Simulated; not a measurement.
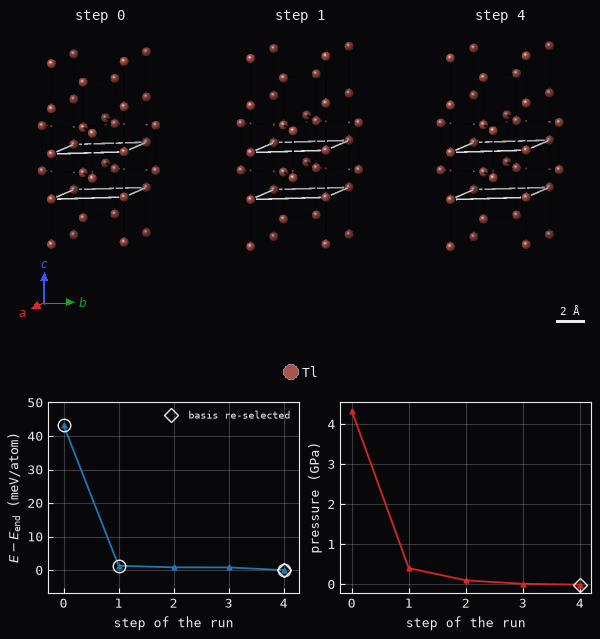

Frames of a relaxation of solid Tl (a generated structure, set up in P6/mmm), marked on the history of the run. A ball-and-stick model of the cell of the calculation, repeated 1 × 1 × 2 with one cell outlined, seen slightly off an axis.

Phase: omega (AlB2-type).

All numbers below come from an electronic-structure code, DFT, PBE, plane waves (420 eV) with PAW, scalar-relativistic.

Input file:
```yaml
crystal:
  lattice:
    - [5.4111348334, 0.0, 0.0]
    - [-2.7055674167, 4.686180229, 0.0]
    - [0.0, 0.0, 3.3170256529]
  atoms:
    - { symbol: Tl, position: [0.0, 0.0, 0.0] }
    - { symbol: Tl, position: [0.3333333333, 0.6666666667, 0.5] }
    - { symbol: Tl, position: [0.6666666667, 0.3333333333, 0.5] }
hamiltonian:
  xc: pbe
  pseudopotentials:
    kind: paw
    paw:
      Tl: "pseudopotentials/Tl.paw"
basis:
  ecutwfc: 420
  fft_grid_basis: typed
kpoints:
  mp_grid: { grid: [7, 7, 10], shift: [0, 0, 0] }
magnetization:
  spin_polarized: false
scf:
  occupations: { method: fermi_dirac, width: 0.1 }
relax:
  max_steps: 60
  f_tol: 0.01
  cell: {}
```

Command:
```bash
dft run input.yaml --threads 1 --pin off --max-ram 3584MiB --backend cpu --events-out ev --progress --plain --runs-dir out
```

What happens along the run?

No atom moves by more than 0.005 Å relative to the cell. The volume changes by +13.1 %, with a = b 5.411 → 5.633 Å (+4.1 %), c 3.317 → 3.462 Å (+4.4 %). Near-neighbour distances that change, for instance: Tl1–Tl1 3.317 → 3.462 Å, Tl2–Tl3 3.124 → 3.252 Å. The space group stays P6/mmm (No. 191). After 3 accepted moves (4 points after the start) the energy has fallen by 43.3 meV per atom. All forces vanish by symmetry, so only the cell relaxes. Pressure: 4.34 GPa at the start and −0.01 GPa at the end. At 1 point the geometry stayed and the basis and grid were re-selected for the new cell (energy shift of 0.8 meV per atom at most each time). Cost: 30 s on 1 thread of Intel(R) Xeon(R) Platinum 8259CL CPU @ 2.50GHz (Skylake/Cascade Lake) (shared host), peak memory 0.58 GiB. Energy changes below include the shifts from bases selected anew. From step 0 to 1: volume +11.4 %, energy −42.0 meV per atom. From step 1 to 4: volume +1.5 %, energy −1.3 meV per atom.

```tsv
step	E − E(0), meV/atom	pressure, GPa	volume, Å³/atom	note
0	0.00	4.34	28.037	
1	-41.96	0.40	31.229	
2	-42.44	0.10	31.595	
3	-42.45	0.01	31.703	
4	-43.27	-0.01	31.703	same geometry, new basis
```
